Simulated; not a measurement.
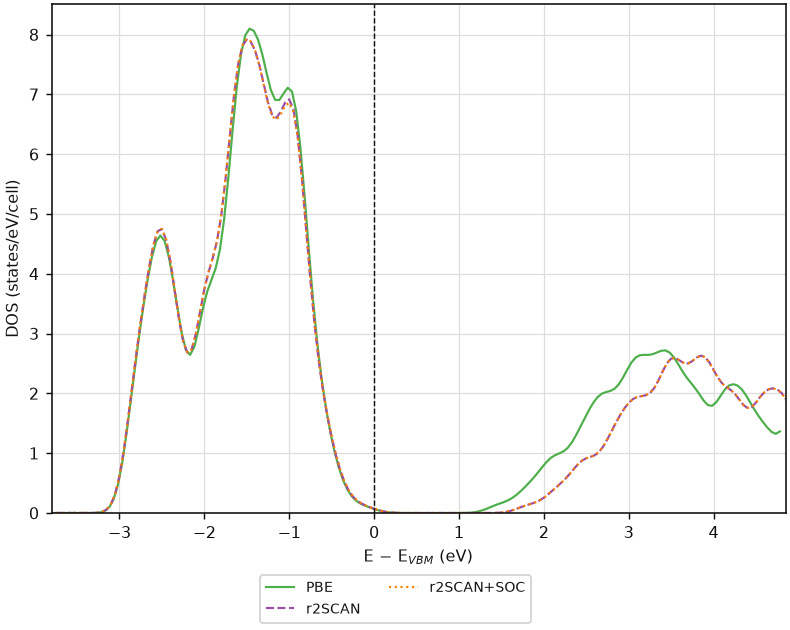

Total densities of states of YN, space group P6_3mc (No. 186), 4 atoms in the cell, wurtzite type, uniaxial (z) strain +4.0%, by three methods on the same cell. The curves are built from the levels of the k mesh with Gaussians 0.3 eV wide, which also blur the band edges. Each is counted from its own valence-band top.

Q: What changes from one method to the other?

A: PBE gives a gap of 1.38 eV, r2SCAN gives a gap of 1.72 eV and r2SCAN+SOC gives a gap of 1.72 eV.

Settings. PBE: DFT, PBE, plane waves, PAW, no spin polarisation, 12×12×6 k mesh, 420 eV cutoff, Fermi-Dirac smearing of 0.02 eV. r2SCAN: DFT, r2SCAN, plane waves, PAW, no spin polarisation, 12×12×6 k mesh, 500 eV cutoff. r2SCAN+SOC: DFT, r2SCAN with spin-orbit coupling, plane waves, PAW, 12×12×6 k mesh, 500 eV cutoff.

Timing: 3 timed runs behind this (inputs of 4 atoms) took 4.4 to 10 s of wall time each, on 2 threads of AMD EPYC 7R13 (Zen 3), plus one NVIDIA H100 GPU for one of the runs. The hosts were shared, and the program was a development build.
